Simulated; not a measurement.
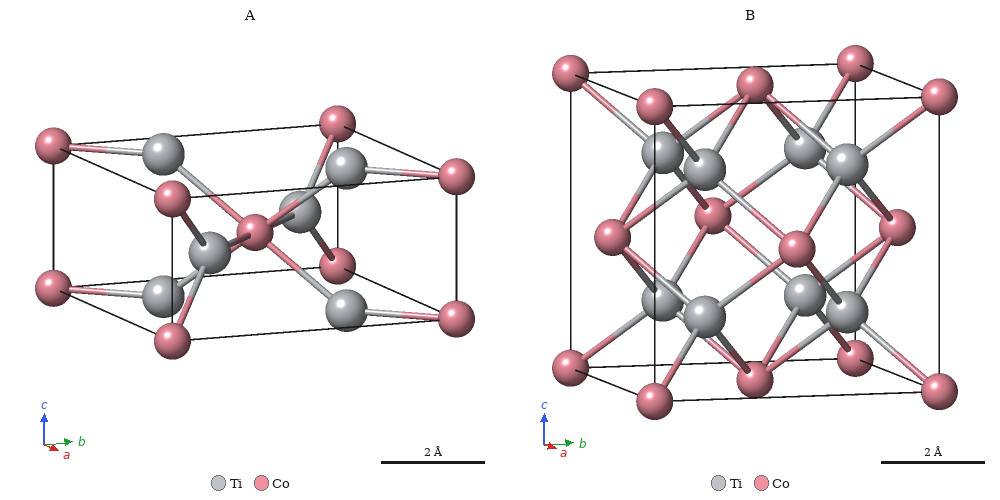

Two structures of Ti2Co, each relaxed to rest (conventional cells in solid outline, small ones repeated, not to one scale). Method: DFT PBE, scalar-relativistic, plane waves, PAW, without spin polarisation (spin-restricted runs, not always the ground states).

What are A and B?

Answer. A: 6 atoms a cell on a primitive tetragonal lattice, P4_2/mnm. B: antifluorite, Fm-3m.

Which structure wins energetically, and by what margin?

Answer. B is lower, by 214 meV/atom at this level of theory (energies at zero smearing). Volumes: A 17.0, B 16.2 Å³/atom.

One or both may be structure types tried for this composition rather than known phases.

Time and hardware: of two timed runs behind this (PBE cell relaxation), the shorter took 11 s of wall time and the longer 3.4 min, on one thread of Arm Neoverse V1 or Intel Xeon 6975P-C (Granite Rapids). Shared hosts; development build.
